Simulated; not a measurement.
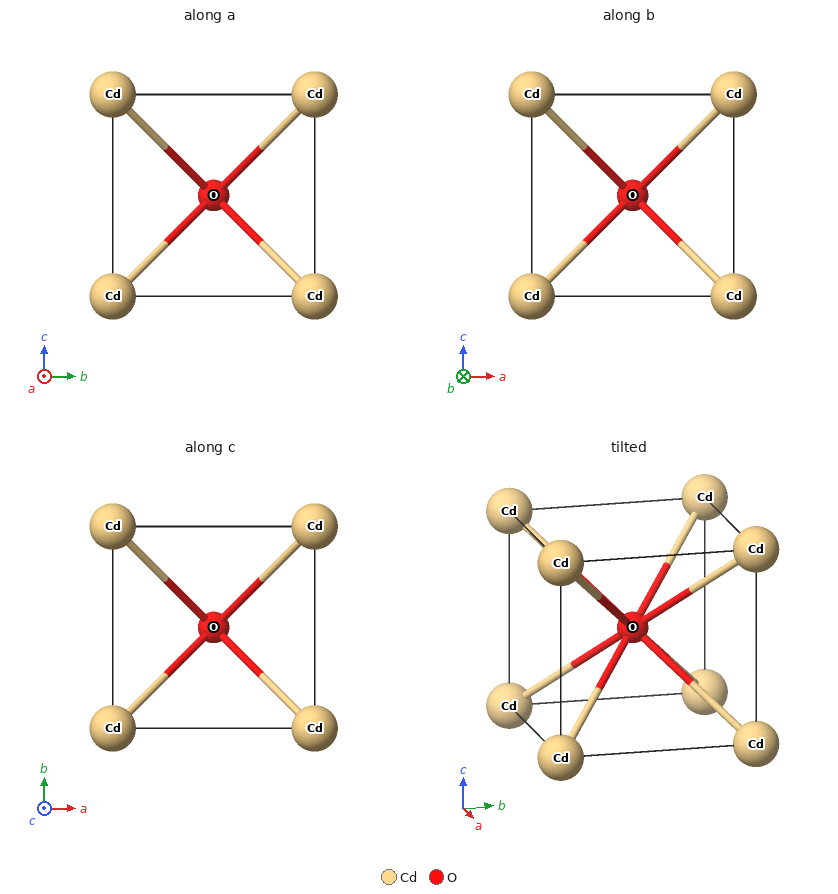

Crystal structure, ball-and-stick style, seen along the a axis, along the b axis, along the c axis and slightly off an axis. The edges of the conventional unit cell are marked.

Lattice parameters: a = 2.889 Å, b = 2.889 Å, c = 2.889 Å, α = 90.00°, β = 90.00°, γ = 90.00°.

Reconstruct the structure as a table of Wyckoff sites.

Space group Pm-3m (No. 221).
```csv
atom,site,x,y,z
Cd,1a,0.0000,0.0000,0.0000
O,1b,0.5000,0.5000,0.5000
```

Provenance: a structure type filled with these elements by a generator (whether the compound takes this form wasn't checked). Atoms and cell were optimised with the program, DFT, r2SCAN, plane waves, PAW.

Time and hardware: the r2SCAN relaxation behind this (2 atoms in its input) took 6.7 s of wall time on 2 threads of Arm Neoverse V1. The host was shared with other jobs. The program was a development build.
